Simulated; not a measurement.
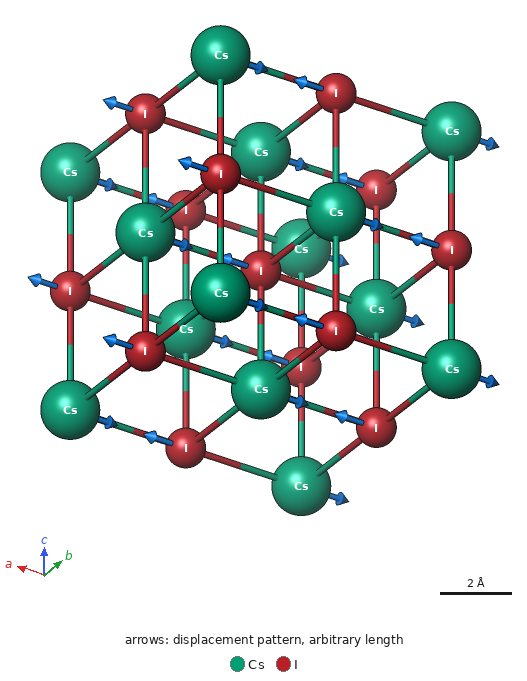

One vibrational mode of crystalline CsI (a generated structure) at the zone centre. The blue arrows are the displacements of the atoms (eigenvector over the root of the mass), of arbitrary overall length and sign. The picture is a ball-and-stick view of the conventional cell (4 times the calculation's cell), seen from a free direction. Lengths and directions refer to the drawn axes.

These are results of an electronic-structure code, DFT PBE, scalar-relativistic, plane waves, PAW, not measurements. Settings: plane-wave cutoff 420 eV; k-point mesh 6 × 6 × 6; occupations fixed; no spin polarisation.

Frequencies are those without the non-analytic (LO–TO) term.

Describe the mode and give its frequency.

This is the T₁u mode (triply degenerate; one member of the set is drawn) at 54 cm⁻¹, the only optical level, infrared-active by symmetry. The I sublattice moves against the Cs sublattice, along a; it stretches short Cs–I bonds (3.93 Å); the kinetic energy is shared as I 51 %, Cs 49 %. Its infrared intensity is 1.6 (D/Å)²/amu for the set. The value is the transverse one; the longitudinal partner lies at 80 cm⁻¹.

The PBE phonon run behind this needed 99 s of wall time on one thread of Arm Neoverse V1, with a peak memory of 0.75 GiB. Launch command: `dft run input.yaml --threads 1 --pin off --max-ram 2560MiB --backend cpu --events-out ev --progress --plain --runs-dir out`. The host was shared, and the program was a development build.
